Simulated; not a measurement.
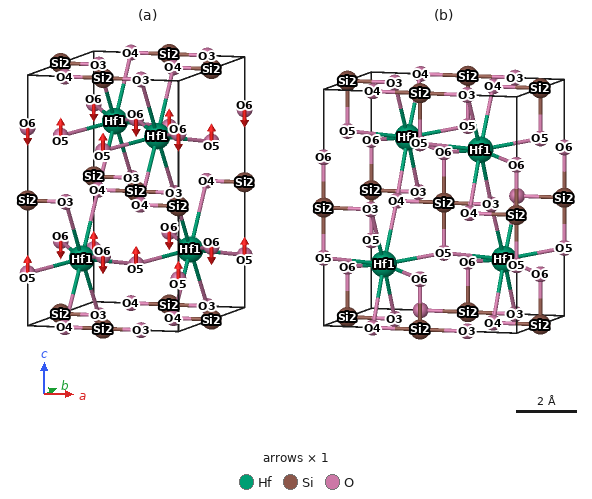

The structure of solid HfSiO₄ (a generated structure, set up in F222) (coarse preliminary run) before (left) and after (right) a relaxation, at one scale. The red arrows give the displacements (the part carried along by the change of the cell is left out), at their true length.

A ball-and-stick model of the conventional cell (4 times the calculation's cell), seen slightly off an axis. Lengths and directions refer to the drawn axes.

These are results of DFT PBE, scalar-relativistic, plane waves, PAW, not measurements. Set-up: plane-wave cutoff 420 eV; k-point mesh 4 × 4 × 4; occupations gaussian; smearing width 0.1 eV; no spin polarisation; cell and atoms relaxed; force threshold 0.04 eV/Å; at most 70 steps.

**What changed between the two?**

After 12 accepted moves (16 points after the start) the energy has fallen by 11.078 eV per cell of the calculation. The largest force component goes from 16 to 0.0069 eV/Å. Pressure: 27.29 GPa at the start and −0.04 GPa at the end. The line search rejected the trial step at point 11 of the run, counted from 0. The SCF was repeated 3 times at an unchanged geometry on a basis and grid sized afresh for the cell, which shifted the energy by 0.130 eV per cell of the calculation at most. The largest moves relative to the cell, 0.62 Å, are those of O5 and O6. O5 goes along +c. Hf and Si stay in place. The drawn cell changes as follows: a 5.324 → 6.811 Å (+27.9 %), b 7.131 → 5.149 Å (−27.8 %), c 8.467 → 7.985 Å (−5.7 %); the volume changes by −12.9 %. Near-neighbour distances that change, for instance: Si2–O5 2.457 → 1.698 Å, Hf1–O3 2.767 → 2.375 Å, Si2–O3 1.346 → 1.668 Å, Hf1–O5 2.251 → 2.155 Å. New bonds form: Si2–O5 (2.46 → 1.70 Å), Si2–O6 (2.46 → 1.70 Å). The space group stays F222 (No. 22). The run took 100 s on 1 thread of Intel(R) Xeon(R) Processor @ 2.70GHz, with other jobs on the host, peak memory 0.39 GiB.
